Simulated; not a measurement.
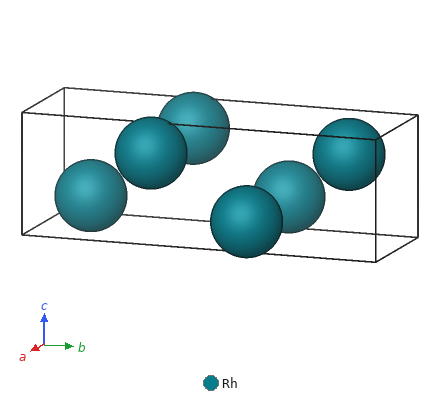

Rh (Cmcm, No. 63): the end point of a relaxation with DFT, LDA (PW92), plane waves (420 eV) with PAW, scalar-relativistic; the starting structure was generated, so it need not be a known form of this composition.

```cif
data_structure
_symmetry_space_group_name_H-M 'P 1'
_symmetry_Int_Tables_number 1
_cell_length_a 2.6279
_cell_length_b 7.9799
_cell_length_c 2.6579
_cell_angle_alpha 90.000
_cell_angle_beta 90.000
_cell_angle_gamma 90.000
_cell_volume 55.74
loop_
_atom_site_label
_atom_site_type_symbol
_atom_site_fract_x
_atom_site_fract_y
_atom_site_fract_z
_atom_site_occupancy
Rh1 Rh 0.00000 0.63513 0.25000 1
Rh2 Rh 0.50000 0.86487 0.75000 1
Rh3 Rh 0.50000 0.13513 0.25000 1
Rh4 Rh 0.00000 0.36487 0.75000 1
```

> What will a Z-contrast image along [101] show? The image is simulated as a sum over atoms of Z^1.7, blurred by a 1.19 Å probe (no channelling). The probe carries 15 % of its weight in a tail 2.5 times as wide. The display is stretched by a gamma of 0.8; percentages refer to the linear signal. The speckle of an amorphous layer was added.

The columns repeat on a centred rectangular net of 1.87 × 7.98 Å (plane group c2mm). All columns are alike (Rh). The shortest distance between visible columns is 1.83 Å in projection. Along the beam the structure repeats every 3.74 Å (by the cell; the image doesn't show it).

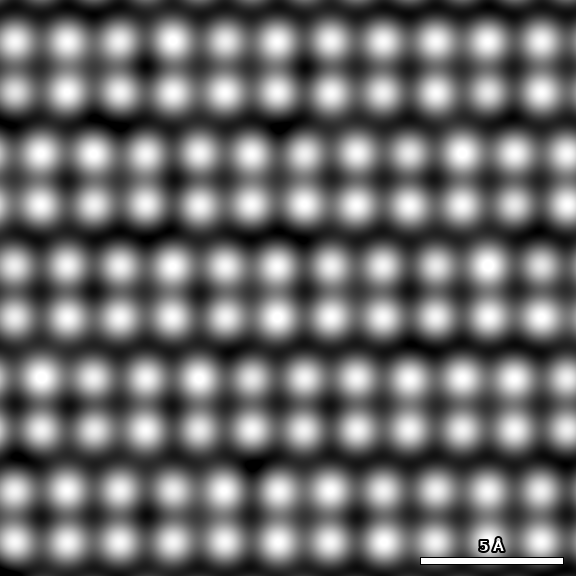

The simulated image.

The run behind this (2 atoms in its input) took 2.8 min on 2 threads (processor not recorded). The program was a development build.
